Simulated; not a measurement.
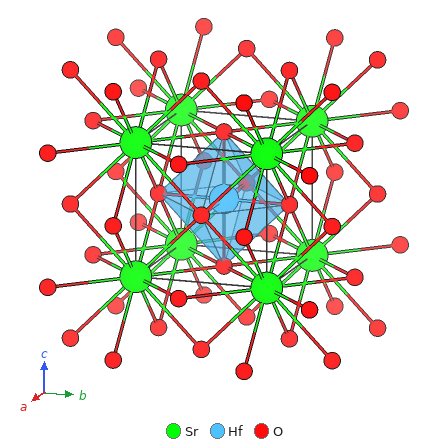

System: SrHfO₃, space group Pm-3m (No. 221) (cell built by us, not taken from a database). The picture shows the cell.

Starting cell:
```xyz
5
Lattice="3.9945 0.0000 0.0000 0.0000 3.9945 0.0000 0.0000 0.0000 3.9945" Properties=species:S:1:pos:R:3 pbc="T T T"
Sr    0.0000    0.0000    0.0000
Hf    1.9973    1.9973    1.9973
O     1.9973    1.9973    0.0000
O     1.9973    0.0000    1.9973
O     0.0000    1.9973    1.9973
```

Computed with an electronic-structure code: Born effective charges by linear response at the zone centre, in units of the proton charge, Cartesian axes of the given cell; DFT, r2SCAN, plane waves, PAW. Level: r2SCAN, no spin polarisation.

| setting | value |
| --- | --- |
| periodic directions | 3 |
| potentials | PAW |
| wave cutoff | 500 eV |
| k mesh | 6×6×6 |

What does the calculation give for the mean Born effective charge of each atom? The cases: Sr; Hf; O 1; O 2; O 3.

The largest in size is that of Hf, 5.71 e, and the charges add up to 0.00 e. O 1, O 2 and O 3 are equally anisotropic; for O 1: its diagonal components run from −4.54 to −1.87 e.

| atom | mean Born effective charge (e) | Born charge xx (e) | Born charge zz (e) |
| --- | --- | --- | --- |
| Sr | 2.56 | 2.563 | 2.563 |
| Hf | 5.71 | 5.714 | 5.714 |
| O 1 | −2.76 | −1.871 | −4.536 |
| O 2 | −2.76 | −1.871 | −1.871 |
| O 3 | −2.76 | −4.536 | −1.871 |

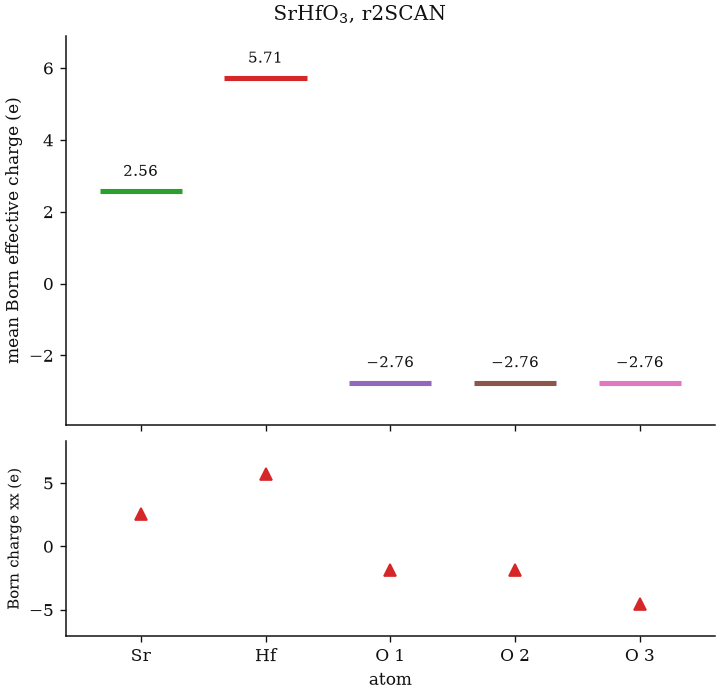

Caveats: empty bands loosely converged; reference bands not vouched for.

The run behind this (5 atoms in its input) took 40 s of wall time on one NVIDIA H100 GPU, with 2 threads of AMD EPYC 7R13 (Zen 3). The host was shared, so the time is rough. The program was a development build.
